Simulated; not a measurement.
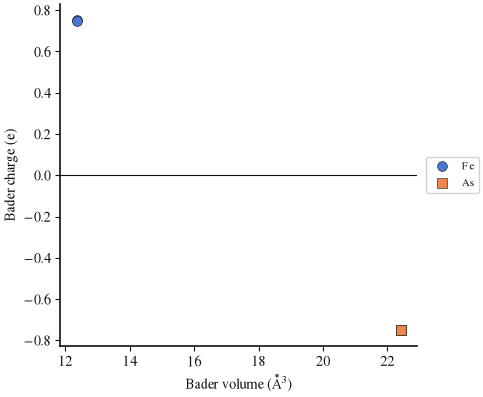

Bader charges of the atoms (positive: electrons lost), against the volumes of their basins.

The material is FeAs, space group Fm-3m (No. 225), 4 atoms in the cell, a structure borrowed from another compound.

DFT with r2SCAN, PAW plane waves, spin-polarised, 6×6×6 k mesh.

> What are the charges by element?

The Bader charges are Fe +0.75 e and As −0.75 e. Electrons move from Fe to As, 1.5 e a cell.

> Which atoms take the most room?

As has the largest basins, 22.4 Å³ on average, and Fe the smallest, 12.4 Å³.

This magnetic state lies 38 meV an atom above the lowest one found. The structure was built from a prototype or by substitution, so it need not be a known phase. The cell is at −6 GPa in this functional.

Time and hardware: the run behind this (4 atoms in its input) needed 2.7 min of wall time on one thread of AMD EPYC 9R45 (Zen 5). The host was shared, so the time is rough. The program was a development build.
